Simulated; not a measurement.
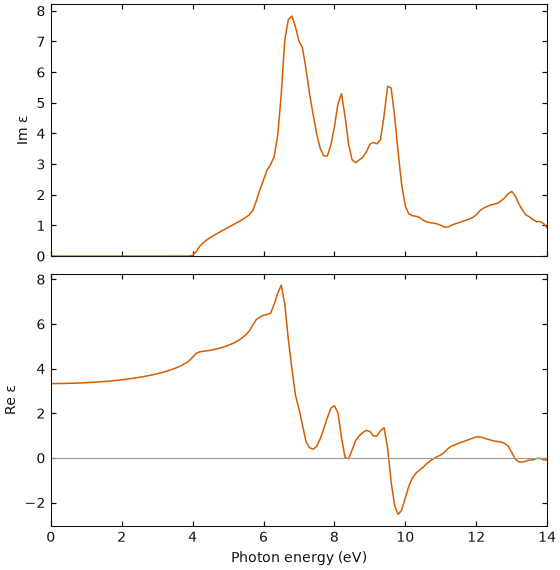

Imaginary and real parts of the dielectric function from interband transitions, 10×10×10 mesh, 0.1 eV broadening.

System: KBr, space group Pm-3m, 2 atoms in the cell.

Space group Pm-3m (No. 221). a = 3.917 Å, b = 3.917 Å, c = 3.917 Å, α = 90.00°, β = 90.00°, γ = 90.00°
```csv
atom,site,symmetry,x,y,z
K,1a,m-3m,0.0000,0.0000,0.0000
Br,1b,m-3m,0.5000,0.5000,0.5000
```

DFT LDA, scalar-relativistic, plane waves, PAW, no spin polarisation, 6×6×6 k mesh, Gaussian smearing of 0.01 eV.

> Where does absorption set in?

The smallest direct gap is 4.07 eV; Im ε reaches a twentieth of its peak at about 4.3 eV.

> Does it absorb visible light at this level?

It doesn't absorb visible light: direct transitions start above 3.2 eV, in the ultraviolet.

> Where are the main peaks of Im ε?

The most prominent peaks of Im ε lie at 6.8 eV (7.8), 8.2 eV (5.3), 9.5 eV (5.5) and 13.0 eV (2.1).

> Is the response isotropic?

All three diagonal components agree, so the response is isotropic.

Independent particles: no excitons or local fields. Re ε holds only the bands summed; completed, the static electronic values are 3.40.

Time and hardware: the LDA single point behind this (2 atoms in its input) took 38 s of wall time on one thread of Intel Xeon at 2.5 GHz (Skylake/Cascade Lake), with a peak memory of 0.57 GiB. The host was shared, so the time is rough. The program was a development build.
